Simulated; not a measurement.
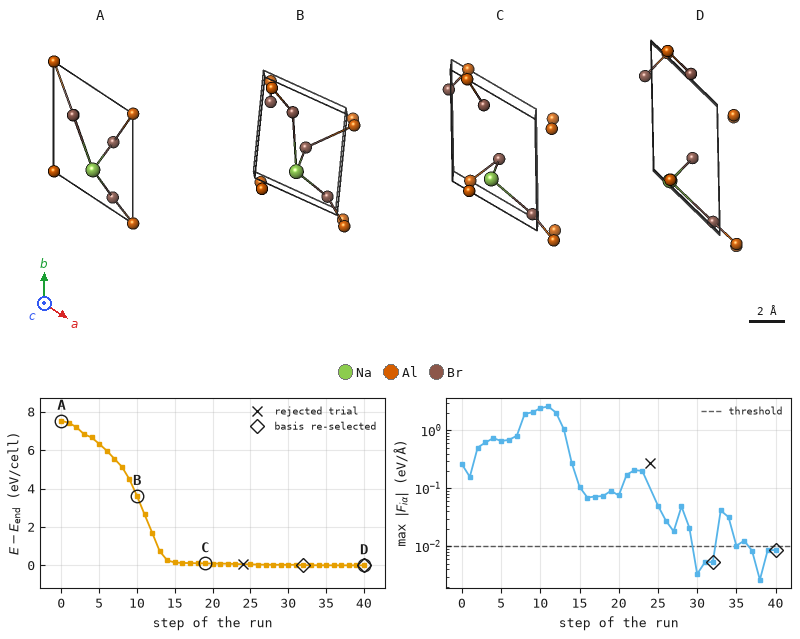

Frames of a relaxation of crystalline NaAlBr4 (built on the NdInCu4-216 type type), marked on the history of the run. A ball-and-stick model of the cell of the calculation, reduced to other axes, seen along the c axis. Lengths and directions refer to the drawn axes.

Case: shaken.

All numbers below come from DFT, PBEsol, plane waves, PAW.

Input file:
```yaml
crystal:
  lattice:
    - [-0.058116296, 4.572856969, 4.4261379818]
    - [4.5072366024, -0.009948936, 4.3779706218]
    - [4.4465508919, 4.4640038986, 0.0507367745]
  atoms:
    - { symbol: Na, position: [0.2479172873, 0.2473834626, 0.2501918377] }
    - { symbol: Al, position: [0.0020595506, -0.0009550617, 0.0045705571] }
    - { symbol: Br, position: [0.6268980224, 0.6304930987, 0.6195793726] }
    - { symbol: Br, position: [0.6243109368, 0.6272196776, 0.1324776874] }
    - { symbol: Br, position: [0.6331211278, 0.1218527808, 0.6204260232] }
    - { symbol: Br, position: [0.1168692672, 0.6301730647, 0.6320900265] }
kpoints:
  mp_grid: { grid: [4, 4, 4] }
hamiltonian:
  xc: pbesol
scf:
  occupations: { method: fermi_dirac, width: 0.05 }
relax:
  f_tol: 0.01
  cell: {}
  max_steps: 120
output:
  write_density: true
  write_potential: true
  elf: true
  volumetric_format: npy
```

Run as
```bash
dft run input.yaml --threads 2 --pin off --max-ram 2211MiB --backend cpu --events-out ev --progress --plain --runs-dir out
```

### Describe the path.

The atom that moves furthest relative to the cell is Br5 (2.40 Å roughly along [−3 1 −3]). Largest moves by element: Br 2.40 Å, Al 1.26 Å, Na 1.25 Å. The volume changes by +14.1 %, with a 6.225 → 6.426 Å (+3.2 %), b 6.281 → 7.369 Å (+17.3 %), c 6.283 → 7.428 Å (+18.2 %), α 91.7° → 89.9°, β 119.5° → 125.4°, γ 117.7° → 125.1°. Near-neighbour distances that change, for instance: Br5–Br6 3.315 → 6.633 Å, Na1–Br3 3.664 → 6.626 Å, Na1–Br5 3.721 → 6.610 Å, Al2–Br6 3.645 → 6.322 Å. New near contacts form, among them: Al2–Br3 (3.58 → 2.32 Å), Al2–Br4 (3.78 → 2.32 Å), Al2–Br6 (3.69 → 2.32 Å). Within 0.06 Å the space group is P1 at the start and I222 at the end; at a tighter tolerance it can be lower. Over 37 accepted moves (40 points after the start) the energy falls by 7.526 eV per cell of the calculation. Largest force component: 0.26 eV/Å at the start, 0.0086 eV/Å at the end. The pressure goes from −0.03 to 0.00 GPa. The line search rejected the trial step at point 24 of the run, counted from 0. At 2 points the geometry stayed and the basis and grid were re-selected for the new cell (energy shift of 19.7 meV per cell of the calculation at most each time). Energy changes below include the shifts from bases selected anew. From step 0 to 10: Br4 moves most (1.27 Å), energy −3.913 eV per cell of the calculation. From step 10 to 19: Br6 moves most (1.17 Å), volume +15.6 %, energy −3.509 eV per cell of the calculation. From step 19 to 40: Br3 moves most (1.13 Å), volume −1.4 %, energy −0.103 eV per cell of the calculation.

```tsv
step	E − E(0), meV/atom	largest force component, eV/Å	pressure, GPa	volume, Å³/atom	note
0	0.00	0.2602	-0.03	29.727	
1	-16.81	0.1582	-0.11	29.662	
2	-55.14	0.5066	0.18	29.351	
3	-115.68	0.6203	0.73	29.006	
4	-143.97	0.7377	2.29	28.488	
5	-199.72	0.6573	1.38	29.020	
6	-258.55	0.6874	0.77	29.397	
7	-328.53	0.8119	0.89	29.605	
8	-398.13	1.9346	1.36	29.776	
9	-506.95	2.0589	0.35	29.777	
10	-652.18	2.4292	-0.35	29.756	
12	-970.20	2.0295	-0.80	29.854	
13	-1131.54	1.0449	-0.18	30.002	
15	-1229.51	0.1059	0.01	32.715	
16	-1233.29	0.0695	-0.01	32.856	
18	-1236.42	0.0738	0.08	34.052	
19	-1237.06	0.0908	0.05	34.399	
21	-1239.11	0.1715	-0.20	35.381	
23	-1242.60	0.2004	-0.05	35.536	
24	-1240.61	0.2794	0.05	34.641	rejected
26	-1247.26	0.0279	-0.06	34.538	
27	-1248.73	0.0181	-0.03	33.914	
29	-1249.34	0.0211	-0.02	33.334	
31	-1249.45	0.0053	0.00	33.426	
32	-1252.73	0.0053	0.16	33.426	same geometry, new basis
34	-1253.42	0.0320	0.02	34.137	
35	-1253.93	0.0102	-0.01	33.879	
37	-1254.15	0.0084	0.00	33.861	
38	-1254.16	0.0026	0.00	33.884	
40	-1254.27	0.0086	0.00	33.906	same geometry, new basis
```

Cost: a run of the PBEsol relaxation behind this (6 atoms in its input) took 4.1 min of wall time on 2 threads of Arm Neoverse V2, with a peak memory of 0.51 GiB. The host was shared, so the time is rough. The program was a development build.
